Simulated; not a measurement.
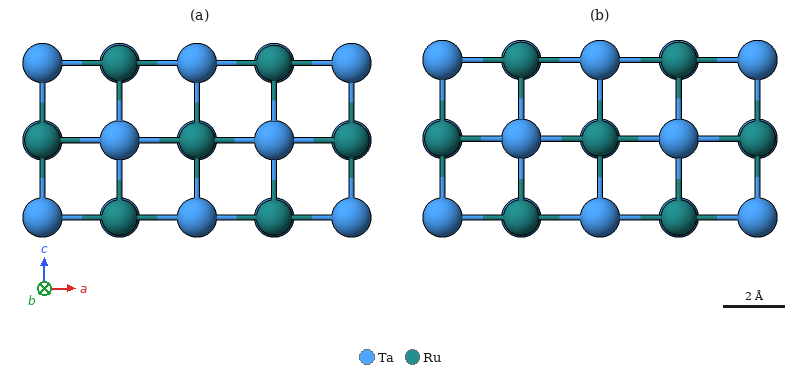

The structure of solid TaRu (built on the rock salt type) (coarse preliminary run) before (left) and after (right) a relaxation, at one scale.

Style: ball-and-stick. Shown: the conventional cell (4 times the calculation's cell), repeated 2 × 1 × 1 with one cell outlined, along the b axis. Lengths and directions refer to the drawn axes.

Case: rock salt type (Fm-3m, No. 225).

Method: DFT r2SCAN, scalar-relativistic, plane waves, PAW.

Input file:
```yaml
crystal:
  lattice:
    - [0.0, 2.5336000167, 2.5336000167]
    - [2.5336000167, 0.0, 2.5336000167]
    - [2.5336000167, 2.5336000167, 0.0]
  atoms:
    - { symbol: Ta, position: [0.0, 0.0, 0.0] }
    - { symbol: Ru, position: [0.5, 0.5, 0.5] }
basis:
  ecutwfc: 500
kpoints:
  mp_grid: { grid: [6, 6, 6] }
hamiltonian:
  xc: r2scan
scf:
  occupations: { method: gaussian, width: 0.1 }
  lower_state_search: "off"
output:
  forces: true
  stress: true
  eigenvalues: true
relax:
  adjacent_minimum: "off"
  f_tol: 0.04
  max_steps: 70
  cell: { stress_tol: 0.4 }
```

Run as
```bash
dft run input.yaml --threads 1 --pin off --max-ram 3072MiB --backend cpu --events-out ev --progress --plain --runs-dir out
```

Question: What changed between the two?

Answer: No atom moves by more than 0.005 Å relative to the cell. The volume changes by +6.1 %, with a = b = c 5.067 → 5.168 Å (+2.0 %). Near-neighbour distances that change, for instance: Ta1–Ru2 2.534 → 2.584 Å. The space group stays Fm-3m (No. 225). The energy falls by 86.0 meV per cell of the calculation in 3 accepted moves (4 points after the start). All forces vanish by symmetry, so only the cell relaxes. The pressure goes from 14.49 to 0.12 GPa. At 1 point the geometry stayed and the basis and grid were re-selected for the new cell (energy shift of 1.2 meV per cell of the calculation at most each time).

Run time: a run of the r2SCAN cell relaxation behind this (2 atoms in its input) took 12 s on one thread of Arm Neoverse V2, with a peak memory of 0.38 GiB. The host was shared with other jobs. The program was a development build.
